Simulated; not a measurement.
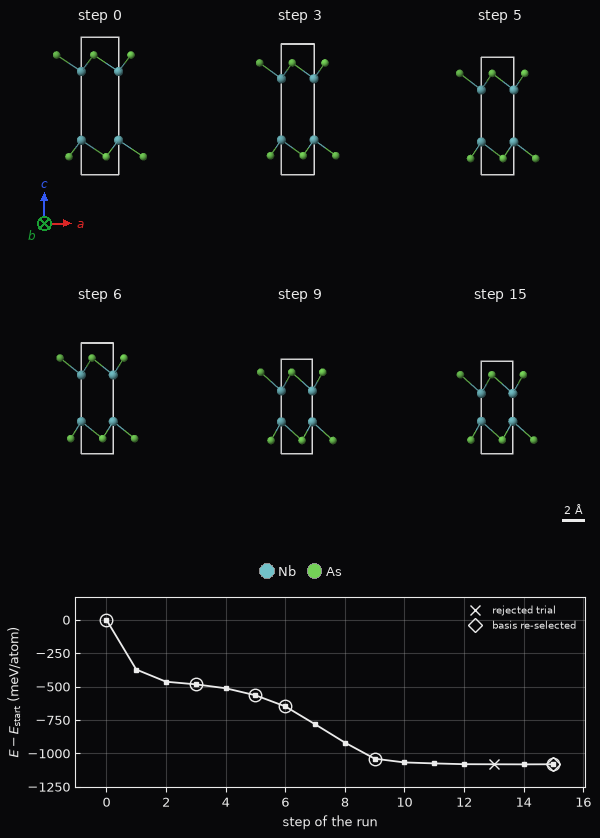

Frames of a relaxation of crystalline NbAs (a generated structure, set up in P-3m1) (coarse preliminary run), marked on the history of the run. The picture is a ball-and-stick view of the cell of the calculation, seen along the b axis.

Level of theory: DFT PBE, scalar-relativistic, plane waves, PAW. (plane-wave cutoff 420 eV; k-point mesh 6 × 6 × 2; occupations gaussian; smearing width 0.1 eV; no spin polarisation; cell and atoms relaxed; force threshold 0.04 eV/Å; at most 70 steps)

**What happens along the run?**

The largest moves relative to the cell, 0.83 Å, are those of Nb atoms. Largest moves by element: Nb 0.83 Å, As 0.14 Å. Cell: a = b 3.917 → 3.311 Å (−15.5 %), c 12.536 → 8.429 Å (−32.8 %). Volume −52.0 %. Among the contacts that change: Nb–Nb 6.268 → 2.546 Å, As–As 3.967 → 3.128 Å, As–As 3.917 → 3.311 Å, As–Nb 2.716 → 2.561 Å. New near contacts form: Nb–Nb (6.27 → 2.55 Å). Among the angles between lasting bonds that change: As–Nb–As 92.3° → 80.6°, Nb–As–Nb 92.3° → 80.6°. The space group stays P-3m1 (No. 164). Over 13 accepted moves (15 points after the start) the energy falls by 1081 meV per atom. Largest force component: 2.5 eV/Å at the start, 0.033 eV/Å at the end. The pressure goes from −10.72 to −0.02 GPa. The line search rejected the trial step at point 13 of the run, counted from 0. At 1 point the geometry stayed and the basis and grid were re-selected for the new cell (energy shift of 0.7 meV per atom at most each time). Energy changes below include the shifts from bases selected anew. From step 0 to 3: Nb atoms move most (0.19 Å), volume −26.6 %, energy −483 meV per atom. From step 3 to 5: Nb atoms move most (0.13 Å), volume −11.1 %, energy −81.8 meV per atom. From step 5 to 6: Nb atoms move most (0.12 Å), volume −9.4 %, energy −83.0 meV per atom. From step 6 to 9: Nb atoms move most (0.40 Å), volume −19.3 %, energy −392 meV per atom. From step 9 to 15: Nb atoms move most (0.11 Å), volume +0.6 %, energy −41.6 meV per atom.

| step | E − E(0), meV/atom | largest force component, eV/Å | pressure, GPa | volume, Å³/atom | note |
| --- | --- | --- | --- | --- | --- |
| 0 | 0.00 | 2.4859 | -10.72 | 41.650 |  |
| 1 | -371.65 | 1.2606 | 0.58 | 37.326 |  |
| 2 | -462.96 | 0.0757 | -1.87 | 34.247 |  |
| 3 | -482.64 | 0.3829 | 1.17 | 30.573 |  |
| 4 | -511.79 | 0.5306 | 0.67 | 28.731 |  |
| 5 | -564.43 | 0.5373 | -1.50 | 27.194 |  |
| 6 | -647.47 | 1.1351 | -0.36 | 24.647 |  |
| 7 | -781.04 | 1.7705 | 0.25 | 22.394 |  |
| 8 | -918.30 | 1.6176 | 0.27 | 20.861 |  |
| 9 | -1039.04 | 1.0714 | 0.35 | 19.887 |  |
| 10 | -1067.00 | 0.4604 | 3.14 | 19.336 |  |
| 11 | -1074.36 | 0.3724 | 1.86 | 19.368 |  |
| 12 | -1080.18 | 0.2177 | -0.32 | 19.904 |  |
| 13 | -1079.75 | 0.2904 | 1.20 | 19.982 | rejected |
| 14 | -1081.38 | 0.0330 | -0.01 | 20.011 |  |
| 15 | -1080.64 | 0.0326 | -0.02 | 20.011 | same geometry, new basis |

Run time: the PBE cell relaxation behind this (4 atoms in its input) needed 35 s on one thread of AMD EPYC 9R14 (Zen 4), with a peak memory of 0.52 GiB. Command: `dft run input.yaml --threads 1 --pin off --max-ram 2048MiB --backend cpu --events-out ev --progress --plain --runs-dir out`. The host was shared, and the program was a development build.
